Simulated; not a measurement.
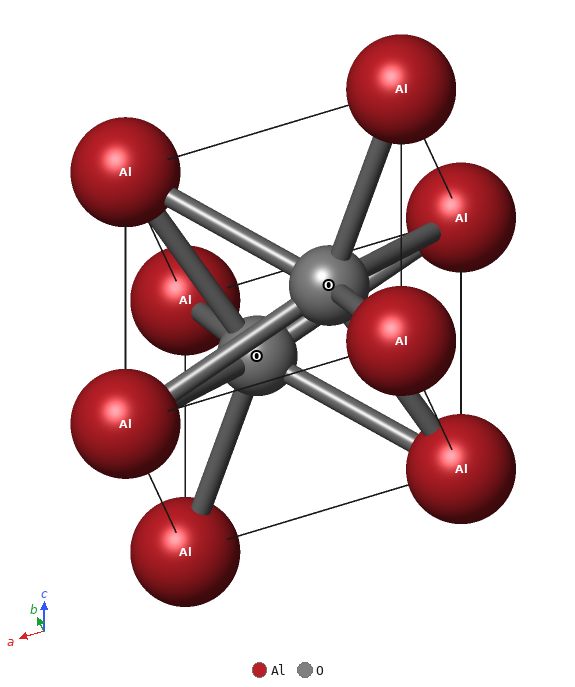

The image is a ball-and-stick drawing of a crystal, viewed from a general direction. The parallelepiped is the conventional unit cell. Cell: a = 3.478 Å, b = 3.478 Å, c = 2.624 Å, α = 90.00°, β = 90.00°, γ = 120.00°.

The material is AlO2. The atoms follow space group P6/mmm (No. 191); the Bravais lattice is primitive hexagonal. Among the common structure types it is AlB₂ type. Atoms per cell: 3 (1 Al, 2 O). Counting atoms within bonding range gives coordination numbers of Al 12 and O 6. Some metal-metal contacts may not be counted.

Origin of the cell: a textbook structure type filled with these elements (whether it is the usual form wasn't checked). Earlier steps of the study may have refined or changed the cell and positions. The program was used for an electronic-structure calculation on it.

Cost: the PBE single point behind this (6 atoms in its input) took 1.9 s (wall time) on one thread of Intel Xeon 6975P-C (Granite Rapids), with a peak memory of 0.39 GiB. The host was shared, and the program was a development build.
